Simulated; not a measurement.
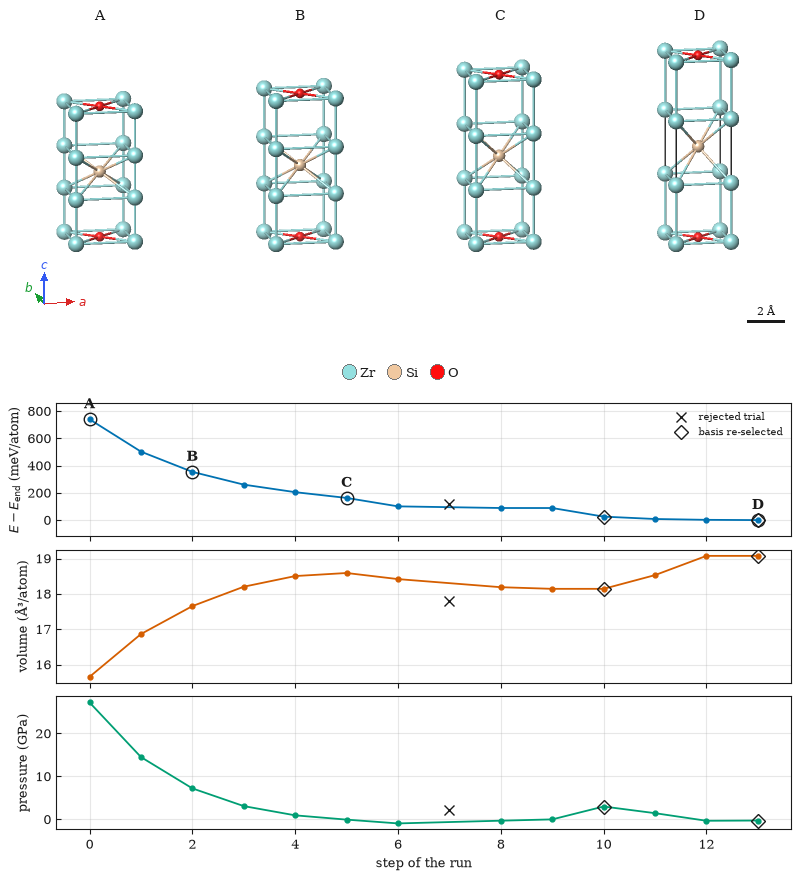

Frames of a relaxation of crystalline Zr3SiO (a generated structure, set up in P4/mmm) (coarse preliminary run), marked on the history of the run. Style: ball-and-stick. Shown: the cell of the calculation, slightly off an axis.

The calculation used DFT PBE, scalar-relativistic, plane waves, PAW. (plane-wave cutoff 420 eV; k-point mesh 6 × 6 × 4; occupations gaussian; smearing width 0.1 eV; no spin polarisation; cell and atoms relaxed; force threshold 0.04 eV/Å; at most 70 steps)

What happens along the run?

Answer. Over 10 accepted moves (13 points after the start) the energy falls by 740 meV per atom. The largest force component goes from 0.98 to 0.0093 eV/Å. Pressure: 27.21 GPa at the start and −0.28 GPa at the end. The line search rejected the trial step at point 7 of the run, counted from 0. The SCF was repeated twice at an unchanged geometry on a basis and grid sized afresh for the cell, which shifted the energy by 63.1 meV per atom at most. The largest moves relative to the cell, 0.14 Å, are those of Zr atoms. Si and O stay in place. The drawn cell changes as follows: a = b 3.277 → 3.064 Å (−6.5 %), c 7.287 → 10.159 Å (+39.4 %); the volume changes by +21.9 %. Some distances before and after: Zr–Zr 2.354 → 3.570 Å, Zr–Zr 2.467 → 3.295 Å, Zr–Zr 3.277 → 3.064 Å, Si–Zr 2.599 → 2.807 Å. Near contacts open: Zr–Zr (2.35 → 3.57 Å). The space group stays P4/mmm (No. 123). Energy changes below include the shifts from bases selected anew. From step 0 to 2: Zr atoms move most (0.02 Å), volume +12.8 %, energy −386 meV per atom. From step 2 to 5: Zr atoms move most (0.03 Å), volume +5.3 %, energy −191 meV per atom. From step 5 to 13: Zr atoms move most (0.09 Å), volume +2.6 %, energy −163 meV per atom.

| step | E − E(0), meV/atom | largest force component, eV/Å | pressure, GPa | volume, Å³/atom | note |
| --- | --- | --- | --- | --- | --- |
| 0 | 0.00 | 0.9811 | 27.21 | 15.653 |  |
| 1 | -237.29 | 0.6267 | 14.50 | 16.863 |  |
| 2 | -385.90 | 0.0922 | 7.21 | 17.654 |  |
| 3 | -479.61 | 0.0985 | 3.08 | 18.202 |  |
| 4 | -534.91 | 0.0940 | 0.93 | 18.503 |  |
| 5 | -577.28 | 0.8652 | -0.06 | 18.590 |  |
| 6 | -639.19 | 0.5574 | -0.95 | 18.417 |  |
| 7 | -624.28 | 0.6257 | 2.13 | 17.784 | rejected |
| 8 | -651.22 | 0.0215 | -0.31 | 18.188 |  |
| 9 | -651.37 | 0.0041 | -0.01 | 18.142 |  |
| 10 | -714.50 | 0.0360 | 2.99 | 18.142 | same geometry, new basis |
| 11 | -731.98 | 0.0076 | 1.44 | 18.530 |  |
| 12 | -738.12 | 0.0086 | -0.33 | 19.074 |  |
| 13 | -740.00 | 0.0093 | -0.28 | 19.074 | same geometry, new basis |

The PBE cell relaxation behind this (5 atoms in its input) took 65 s of wall time on one thread of Arm Neoverse V1, with a peak memory of 0.4 GiB. The command was `dft run input.yaml --threads 1 --pin off --max-ram 2560MiB --backend cpu --events-out ev --progress --plain --runs-dir out`. The host was shared, and the program was a development build.
